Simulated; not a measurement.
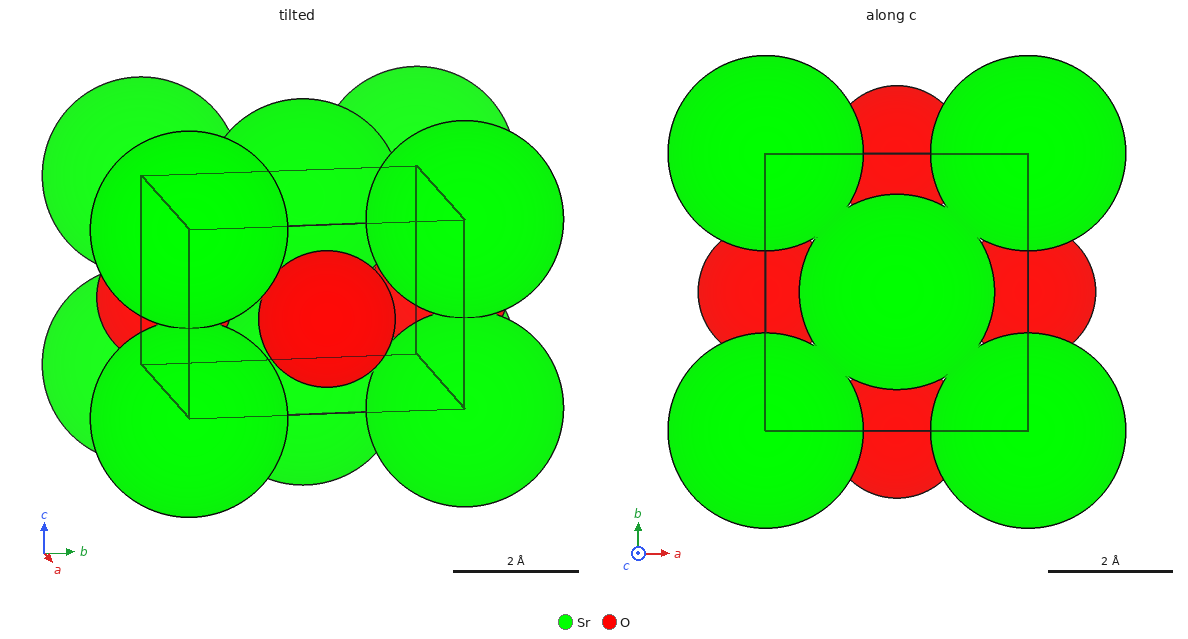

Drawn in the space-filling manner and seen slightly off an axis and along the c axis. One conventional unit cell is outlined, and atoms on its boundary appear in each equivalent place.

SrO, space group Cmmm (No. 65), a = 4.267 Å, b = 4.509 Å, c = 3.103 Å, α = 90.00°, β = 90.00°, γ = 90.00°. It goes back to a structure type filled with these elements by a generator (whether the compound takes this form wasn't checked). The cell was then strained or its atoms displaced on purpose. It was run through an electronic-structure code as a DFT input.

This one geometry was computed with an electronic-structure code (DFT, plane waves, PAW) at three levels of theory: HSE06, r2SCAN and PBE. It was relaxed with r2SCAN and then strained.

Which level gives the highest pressure at this volume, and what does that say about its equilibrium volume?

Highest: PBE (3.1 GPa), which points to the largest equilibrium volume. Lowest, with the smallest volume: HSE06 (0.1 GPa) and r2SCAN (0.4 GPa). Levels within 0.5 GPa of each other can't be told apart.

How does the band gap change with the level of theory?

PBE: a gap of 2.81 eV, indirect; r2SCAN: a gap of 3.32 eV, indirect; HSE06: a gap of 4.34 eV, indirect.

Collect the results in a table.

| level | cutoff (eV) | k-mesh of the run's cell | gap (eV) | pressure (GPa) |
| --- | --- | --- | --- | --- |
| HSE06 | 420 | 6×6×6 | 4.34 | 0.1 |
| r2SCAN | 500 | 8×8×8 | 3.32 | 0.4 |
| PBE | 420 | 8×8×8 | 2.81 | 3.1 |

Gaps are taken on the k-mesh, the band path or extra points of each run.

Wall-clock times with 2 atoms in the input: PBE single point, 1.8 s; r2SCAN single point, 3.6 s; HSE06 single point, 26 s. They ran on 4 threads of Arm Neoverse N1. Launch command: `dft run input.yaml --threads 4 --pin off --max-ram 3686MiB --backend cpu --events-out ev --progress --plain --runs-dir out`. This isn't a like-for-like benchmark. The hosts were shared with other jobs. The program was a development build.
